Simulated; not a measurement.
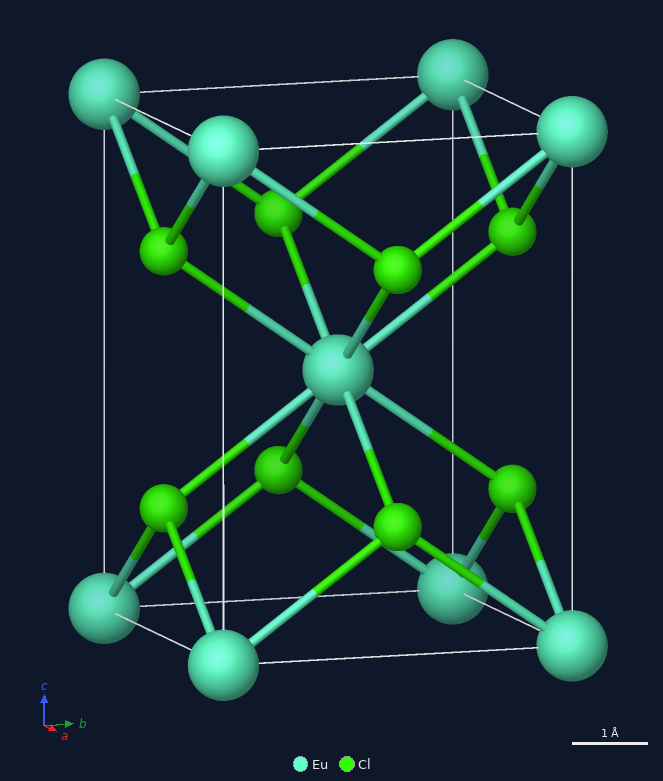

Crystal structure, ball-and-stick style, seen slightly off an axis. The wireframe shows the simulation cell.

```yaml
crystal:
  lattice:
    - [3.47885, 3.47885, 0.00000]
    - [-3.47885, 3.47885, 0.00000]
    - [0.00000, 0.00000, 6.95770]
  atoms:
    - { symbol: Eu, position: [0.00000, 0.00000, 0.00000] }
    - { symbol: Eu, position: [0.50000, 0.50000, 0.50000] }
    - { symbol: Cl, position: [0.50000, 0.00000, 0.25000] }
    - { symbol: Cl, position: [0.00000, 0.50000, 0.75000] }
    - { symbol: Cl, position: [0.50000, 0.00000, 0.75000] }
    - { symbol: Cl, position: [0.00000, 0.50000, 0.25000] }
```

The calculation used DFT, PAW plane waves, r2SCAN, with a cutoff energy of 500 eV, 5×5×4 k-mesh, Gaussian smearing of 0.096 eV, collinear spins. The state is ferromagnetic.

State the Bader charges by element.

Answer. Eu +1.62 e; Cl -0.81 e.

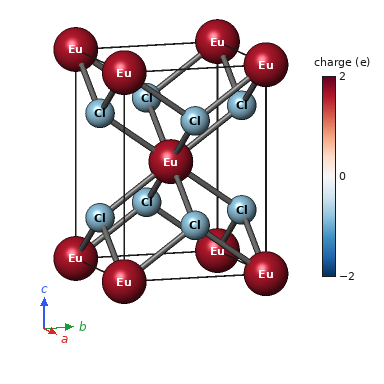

The atoms coloured by those charges.

Shown is a generated cell, made by putting these elements into a known structure type (the compound may or may not exist in this form), as it stood before any relaxation. It was run through an electronic-structure code as a DFT input.

Run time: the run behind this (6 atoms in its input) took 52 s (wall time) on one thread (processor not recorded). The command was `dft run input.yaml --threads 1 --pin off --max-ram 2560MiB --backend cpu --events-out ev --progress --plain --runs-dir out`. The program was a development build.
